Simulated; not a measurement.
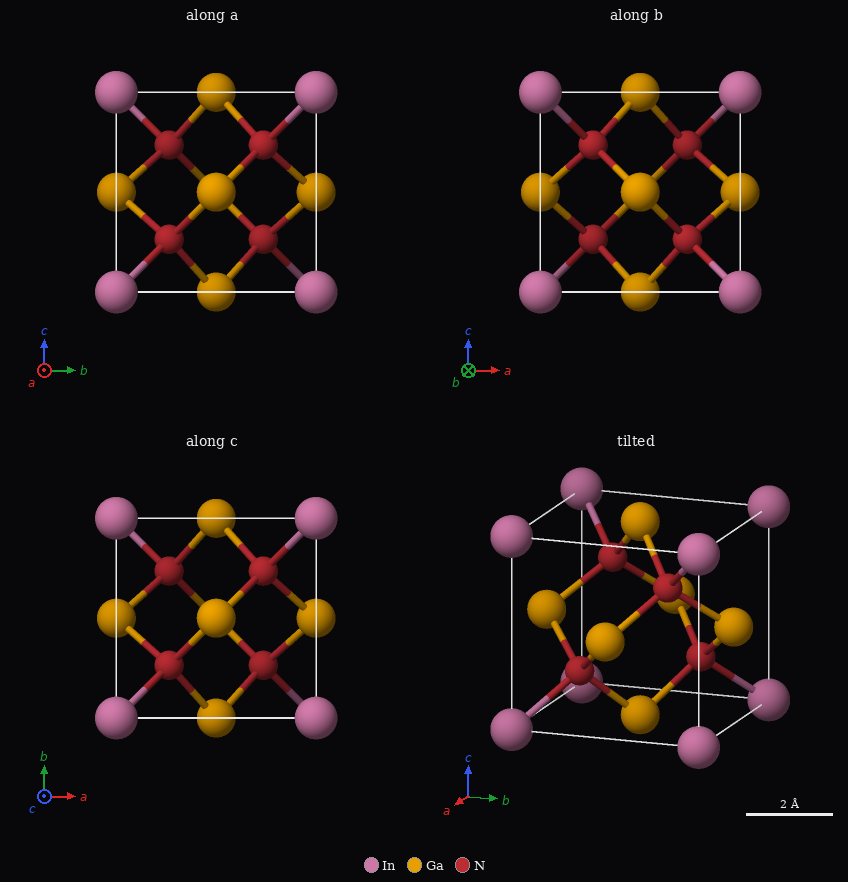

Ball-and-stick representation of a periodic structure, projected along the a axis, along the b axis, along the c axis and slightly off an axis. Atoms at the boundary of the conventional unit cell (the box) are drawn once for each face, edge or corner they touch.

Lattice parameters: a = 4.673 Å, b = 4.673 Å, c = 4.673 Å, α = 90.00°, β = 90.00°, γ = 90.00°. Put a along x and b in the xy plane.

### Give the structure in the form of a POSCAR file, with free fractional coordinates to two decimals.

```
In Ga N
1.0
     4.673    0.000    0.000
     0.000    4.673    0.000
     0.000    0.000    4.673
In Ga N
1 3 4
Direct
  0.00 0.00 0.00
  0.00 0.50 0.50
  0.50 0.50 0.00
  0.50 0.00 0.50
  0.26 0.74 0.26
  0.26 0.26 0.74
  0.74 0.74 0.74
  0.74 0.26 0.26
```

The cell started as a structure type filled with these elements by a generator (whether the compound takes this form wasn't checked). Earlier steps of the study, as a rule a relaxation of our own, may have changed the cell and positions, so they can lie some per cent off the listed ones. It was the input of a calculation with the program.

Timing: the run behind this (8 atoms in its input) took 58 s of wall time on 4 threads of Arm Neoverse V1, with a peak memory of 1.3 GiB. Command: `dft run input.yaml --threads 4 --pin off --max-ram 8192MiB --backend cpu --events-out ev --progress --plain --runs-dir out`. The host was shared with other jobs. The program was a development build.
